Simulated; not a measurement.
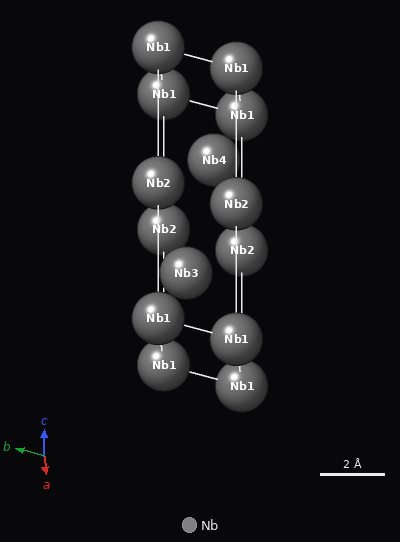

The structure (spheres-only view of the cell of the calculation, seen at an oblique angle; atoms are numbered from 1 in the order of the input).

# Two runs on Nb

System: Nb (P6₃/mmc, 4 atoms in the cell).
Method of run 1: DFT, PBE, plane waves (420 eV) with PAW, scalar-relativistic, spin-polarised.

Text and figures count atoms from 1; the logs count them from 0 in places.

Input file, run 1:
```yaml
crystal:
  lattice:
    - [2.7420983874, 0.0, 0.0]
    - [-1.3710491937, 2.3747268631, 0.0]
    - [0.0, 0.0, 10.0866460541]
  atoms:
    - { symbol: Nb, position: [0.0, 0.0, 0.0], spin: 1.0 }
    - { symbol: Nb, position: [0.0, 0.0, 0.5], spin: 1.0 }
    - { symbol: Nb, position: [0.3333333333, 0.6666666667, 0.25], spin: 1.0 }
    - { symbol: Nb, position: [0.6666666667, 0.3333333333, 0.75], spin: 1.0 }
hamiltonian:
  xc: pbe
  pseudopotentials:
    kind: paw
    paw:
      Nb: "pseudopotentials/Nb.paw"
basis:
  ecutwfc: 420
  fft_grid_basis: typed
kpoints:
  mp_grid: { grid: [17, 17, 4], shift: [0, 0, 0] }
magnetization:
  spin_polarized: true
scf:
  occupations: { method: fermi_dirac, width: 0.05 }
output:
  stress: true
```

Hardware: 2 threads of an x86-64 CPU, shared host.

Output, shortened to warnings, some set-up lines, iterations and results (run 1):
```
WARN: the starting moments were not kept: the SCF closed with an absolute magnetisation of 6.5e-6 μB, where they sum to 4 μB in size (4 sites). That is at most 0.1 of that sum. Measured as dr2_m measures the in/out step, that magnetisation stands 2.4e-12 eV from none, at or under the dr2_threshold of 1.0e-7 eV: it is no larger than a step whose dr2_m would equal this threshold. The system may …
Basis set: ecut = 420 eV, 1311 PW (Γ)
Symmetry: 24 space group operations
k-points: 99 of 1156
Initial density: superposition of atomic densities (chi_scale 0.1, normalization cell)
[...]
SCF iter   1: F=—  HF=-18209.412829 eV  |F-HF|=—  |Δ(HF+E_count)|=         —  Δρ=5.86e-2 (↑5.86e-2 ↓3.21e-2)  dr2=3.67e0  dr2_m=4.99e-1  M=0.950 μB ∫|m|=0.950 μB  β_m=0.30  …
SCF iter   2: F=—  HF=-18208.295800 eV  |F-HF|=—  |Δ(HF+E_count)|=    1.12e0  Δρ=4.34e-2 (↑4.34e-2 ↓2.48e-2)  dr2=2.00e0  dr2_m=2.75e-1  M=0.780 μB ∫|m|=0.780 μB  β_m=0.65  …
SCF iter   3: F=—  HF=-18207.328245 eV  |F-HF|=—  |Δ(HF+E_count)|=   9.68e-1  Δρ=3.21e-3 (↑3.16e-3 ↓3.21e-3)  dr2=1.09e-2  dr2_m=3.02e-3  M=0.163 μB ∫|m|=0.163 μB  β_m=0.76  …
SCF iter   4: F=—  HF=-18207.339755 eV  |F-HF|=—  |Δ(HF+E_count)|=   1.15e-2  Δρ=3.47e-3 (↑3.41e-3 ↓3.47e-3)  dr2=1.38e-1  dr2_m=3.09e-4  M=0.061 μB ∫|m|=0.061 μB  β_m=0.76  …
SCF iter   5: F=—  HF=-18207.334305 eV  |F-HF|=—  |Δ(HF+E_count)|=   5.45e-3  Δρ=7.47e-4 (↑7.35e-4 ↓7.47e-4)  dr2=2.03e-3  dr2_m=2.09e-4  M=0.050 μB ∫|m|=0.050 μB  β_m=0.77  …
SCF iter   6: F=—  HF=-18207.334606 eV  |F-HF|=—  |Δ(HF+E_count)|=   3.01e-4  Δρ=2.93e-4 (↑2.93e-4 ↓2.71e-4)  dr2=8.23e-6  dr2_m=4.62e-5  M=0.022 μB ∫|m|=0.022 μB  β_m=0.89  …
SCF iter   7: F=—  HF=-18207.334673 eV  |F-HF|=—  |Δ(HF+E_count)|=   6.73e-5  Δρ=7.98e-5 (↑7.98e-5 ↓7.25e-5)  dr2=5.11e-6  dr2_m=2.35e-6  M=0.004 μB ∫|m|=0.004 μB  β_m=0.82  …
SCF iter   8: F=—  HF=-18207.334674 eV  |F-HF|=—  |Δ(HF+E_count)|=   1.22e-6  Δρ=1.79e-5 (↑1.79e-5 ↓9.71e-6)  dr2=8.36e-7  dr2_m=7.00e-8  M=0.000 μB ∫|m|=0.001 μB  β_m=0.80  …
SCF iter   9: F=—  HF=-18207.334674 eV  |F-HF|=—  |Δ(HF+E_count)|=   7.82e-8  Δρ=4.43e-6 (↑4.43e-6 ↓4.22e-6)  dr2=3.05e-9  dr2_m=1.06e-8  M=-0.000 μB ∫|m|=0.000 μB  β_m=0.90  …
SCF iter  10: F=—  HF=-18207.334674 eV  |F-HF|=—  |Δ(HF+E_count)|=   2.64e-8  Δρ=1.45e-6 (↑1.12e-6 ↓1.45e-6)  dr2=1.38e-9  dr2_m=7.30e-10  M=-0.000 μB ∫|m|=0.000 μB  β_m=0.89 …
SCF iter  11: F=—  HF=-18207.334674 eV  |F-HF|=—  |Δ(HF+E_count)|=   1.31e-9  Δρ=4.59e-7 (↑4.59e-7 ↓3.76e-7)  dr2=2.73e-10  dr2_m=4.99e-11  M=0.000 μB ∫|m|=0.000 μB  β_m=0.80 …
SCF iter  12: F=-18207.334674 eV  HF=-18207.334674 eV  |F-HF|=0.00e0  |Δ(HF+E_count)|=  1.09e-11  Δρ=1.07e-7 (↑1.07e-7 ↓7.07e-8)  dr2=9.66e-12  dr2_m=3.90e-12  M=0.000 μB …
SCF 1 converged in 12 iterations: F = -18207.334674 eV  dr2 = 9.66e-12
WARN: the starting moments were not kept: the SCF closed with an absolute magnetisation of 6.5e-6 μB, where they sum to 4 μB in size (4 sites). That is at most 0.1 of that sum. Measured as dr2_m measures the in/out step, that magnetisation stands 2.4e-12 eV from none, at or under the dr2_threshold …
SCF converged after 12 iterations
Magnetization: 0.0000 μB (26.0000 up, 26.0000 down)
Absolute magnetization: 0.0000 μB (∫|ρ↑−ρ↓|, with the PAW one-centre terms)
Spin contamination: 0.0000 ħ² per cell (⟨S²⟩ above its minimum at these occupations)
Per-site moments (μB) at R_I (Å): [(-4.988339862643618e-7, 1.131115584787081), (-4.988339862494186e-7, 1.131115584787081), (1.4897813275133128e-6, 1.131115584787081), (1.4897813275664453e-6, 1.131115584787081)]
Free energy (F): -18207.334674 eV
Harris-Foulkes:  -18207.334674 eV  (|F-HF|=0.00e0)
Internal energy: -18207.293036 eV  (E = F + TS)
E sigma→0 (E₀):  -18207.313855 eV
Entropy (-TS):   -0.041638 eV (-10.409 meV/atom)
Fermi energy:    20.152549 eV
--- Per-component energies (eV) ---
  E_band       = -163.487324
  E_kinetic    = 1600.730289
  E_local      = -2583.929121  (includes V_loc(G=0)·N_el)
  E_nonlocal   = 483.231166
  E_hartree    = 815.742905
  E_xc         = -709.144133
  E_vxc        = -861.225930  (∫ρ·V_xc dr)
[...]
```

The input of run 2 differs as follows (lines with − go, lines with + come):
```diff
-    - [2.7420983874, 0.0, 0.0]
-    - [-1.3710491937, 2.3747268631, 0.0]
-    - [0.0, 0.0, 10.0866460541]
+    - [2.9716305663, 0.0, 0.0]
+    - [-1.4858152831, 2.5735075611, 0.0]
+    - [0.0, 0.0, 10.9309665414]
```

What does this change do to the results?

With the same functional and potentials, run 2 lies 57.1 meV per atom lower. The pressure goes from 26.34 to −14.67 GPa. The volume per atom goes from 16.42 to 20.90 Å³. The SCF takes 11 iterations against 12. The plane waves at Γ go from 1311 to 1585.

Output, shortened to warnings, some set-up lines, iterations and results (run 2):
```
WARN: the starting moments were not kept: the SCF closed with an absolute magnetisation of 1.3e-5 μB, where they sum to 4 μB in size (4 sites). That is at most 0.1 of that sum. Measured as dr2_m measures the in/out step, that magnetisation stands 8.6e-12 eV from none, at or under the dr2_threshold of 1.0e-7 eV: it is no larger than a step whose dr2_m would equal this threshold. The system may …
Basis set: ecut = 420 eV, 1585 PW (Γ)
Symmetry: 24 space group operations
k-points: 99 of 1156
Initial density: superposition of atomic densities (chi_scale 0.1, normalization cell)
[...]
SCF iter   1: F=—  HF=-18208.634464 eV  |F-HF|=—  |Δ(HF+E_count)|=         —  Δρ=5.53e-2 (↑5.53e-2 ↓2.81e-2)  dr2=5.66e0  dr2_m=4.07e-1  M=1.201 μB ∫|m|=1.201 μB  β_m=0.30  …
SCF iter   2: F=—  HF=-18208.216917 eV  |F-HF|=—  |Δ(HF+E_count)|=   4.18e-1  Δρ=4.12e-2 (↑4.12e-2 ↓2.20e-2)  dr2=3.12e0  dr2_m=2.32e-1  M=0.986 μB ∫|m|=0.986 μB  β_m=0.65  …
SCF iter   3: F=—  HF=-18207.524595 eV  |F-HF|=—  |Δ(HF+E_count)|=   6.92e-1  Δρ=4.73e-3 (↑4.73e-3 ↓4.71e-3)  dr2=2.61e-2  dr2_m=4.30e-3  M=0.224 μB ∫|m|=0.224 μB  β_m=0.82  …
SCF iter   4: F=—  HF=-18207.562542 eV  |F-HF|=—  |Δ(HF+E_count)|=   3.79e-2  Δρ=8.63e-4 (↑8.63e-4 ↓8.25e-4)  dr2=7.79e-4  dr2_m=3.33e-4  M=0.071 μB ∫|m|=0.071 μB  β_m=0.91  …
SCF iter   5: F=—  HF=-18207.563086 eV  |F-HF|=—  |Δ(HF+E_count)|=   5.44e-4  Δρ=2.74e-4 (↑2.68e-4 ↓2.74e-4)  dr2=2.87e-5  dr2_m=4.50e-5  M=0.025 μB ∫|m|=0.025 μB  β_m=0.96  …
SCF iter   6: F=—  HF=-18207.563173 eV  |F-HF|=—  |Δ(HF+E_count)|=   8.74e-5  Δρ=6.29e-5 (↑5.78e-5 ↓6.29e-5)  dr2=1.49e-5  dr2_m=1.74e-6  M=0.004 μB ∫|m|=0.004 μB  β_m=0.98  …
SCF iter   7: F=—  HF=-18207.563175 eV  |F-HF|=—  |Δ(HF+E_count)|=   2.58e-6  Δρ=2.59e-5 (↑2.46e-5 ↓2.59e-5)  dr2=9.28e-7  dr2_m=3.76e-7  M=0.002 μB ∫|m|=0.002 μB  β_m=0.99  …
SCF iter   8: F=—  HF=-18207.563177 eV  |F-HF|=—  |Δ(HF+E_count)|=   1.37e-6  Δρ=1.32e-5 (↑1.32e-5 ↓1.04e-5)  dr2=1.91e-6  dr2_m=1.51e-8  M=0.000 μB ∫|m|=0.000 μB  β_m=0.99  …
SCF iter   9: F=—  HF=-18207.563177 eV  |F-HF|=—  |Δ(HF+E_count)|=   1.02e-7  Δρ=2.46e-6 (↑2.46e-6 ↓1.99e-6)  dr2=6.54e-9  dr2_m=3.06e-9  M=0.000 μB ∫|m|=0.000 μB  β_m=0.99  …
SCF iter  10: F=—  HF=-18207.563177 eV  |F-HF|=—  |Δ(HF+E_count)|=   6.86e-9  Δρ=5.36e-7 (↑4.32e-7 ↓5.36e-7)  dr2=1.37e-10  dr2_m=1.56e-10  M=0.000 μB ∫|m|=0.000 μB  β_m=1.00 …
SCF iter  11: F=-18207.563177 eV  HF=-18207.563177 eV  |F-HF|=0.00e0  |Δ(HF+E_count)|=  2.80e-10  Δρ=1.10e-7 (↑7.16e-8 ↓1.10e-7)  dr2=1.20e-11  dr2_m=4.97e-12  M=-0.000 μB …
SCF 1 converged in 11 iterations: F = -18207.563177 eV  dr2 = 1.20e-11
WARN: the starting moments were not kept: the SCF closed with an absolute magnetisation of 1.3e-5 μB, where they sum to 4 μB in size (4 sites). That is at most 0.1 of that sum. Measured as dr2_m measures the in/out step, that magnetisation stands 8.6e-12 eV from none, at or under the dr2_threshold …
SCF converged after 11 iterations
Magnetization: -0.0000 μB (26.0000 up, 26.0000 down)
Absolute magnetization: 0.0000 μB (∫|ρ↑−ρ↓|, with the PAW one-centre terms)
Spin contamination: 0.0000 ħ² per cell (⟨S²⟩ above its minimum at these occupations)
Per-site moments (μB) at R_I (Å): [(-2.6164932978207254e-6, 1.2257976086039566), (-2.616493297890421e-6, 1.2257976086039566), (2.4895412568985624e-6, 1.2257976086039566), (2.4895412569602882e-6, 1.2257976086039566)]
Free energy (F): -18207.563177 eV
Harris-Foulkes:  -18207.563177 eV  (|F-HF|=0.00e0)
Internal energy: -18207.512526 eV  (E = F + TS)
E sigma→0 (E₀):  -18207.537852 eV
Entropy (-TS):   -0.050651 eV (-12.663 meV/atom)
Fermi energy:    15.205753 eV
--- Per-component energies (eV) ---
  E_band       = -421.527273
  E_kinetic    = 1561.422255
  E_local      = -3144.810719  (includes V_loc(G=0)·N_el)
  E_nonlocal   = 478.228637
  E_hartree    = 977.576600
  E_xc         = -695.503676
  E_vxc        = -842.793022  (∫ρ·V_xc dr)
[...]
```

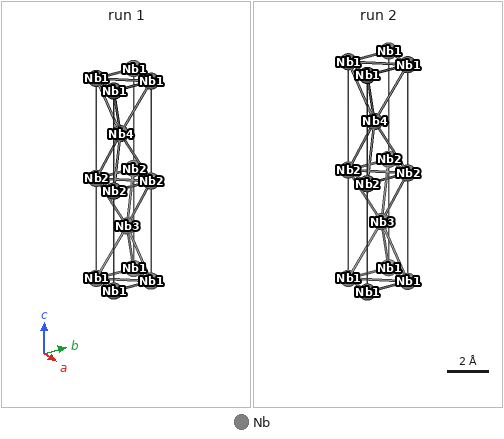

The two input geometries at one scale (ball-and-stick view of the cell of the calculation, seen slightly off an axis). The atoms keep their places relative to the cell (all moves are under 0.005 Å). Cell: a = b 2.742 → 2.972 Å (+8.4 %), c 10.087 → 10.931 Å (+8.4 %). Volume +27.3 %. Among the contacts that change: Nb1–Nb3 2.977 → 3.227 Å, Nb1–Nb1 2.742 → 2.972 Å.

The two runs side by side:

```tsv
quantity	run 1	run 2
outcome	converged	converged
free energy per atom (eV)	−4551.8337	−4551.8908
energy per atom, smearing taken to zero (eV)	−4551.8285	−4551.8845
net moment of the cell (μB)	0.00	0.00
absolute moment of the cell (μB)	0.00	0.00
pressure (GPa)	26.34	−14.67
volume per atom (Å³)	16.42	20.90
SCF iterations	12	11
irreducible k-points	99	99
plane waves at Γ	1311	1585
wall time (shared host)	11 s	14 s
```

For both runs: Warnings: starting moments were lost or changed. For run 1: The cell is under a pressure of 26 GPa at this level, so it is not at its volume of zero pressure. For run 2: The cell is under a tension of 14.7 GPa at this level, so it is not at its volume of zero pressure.
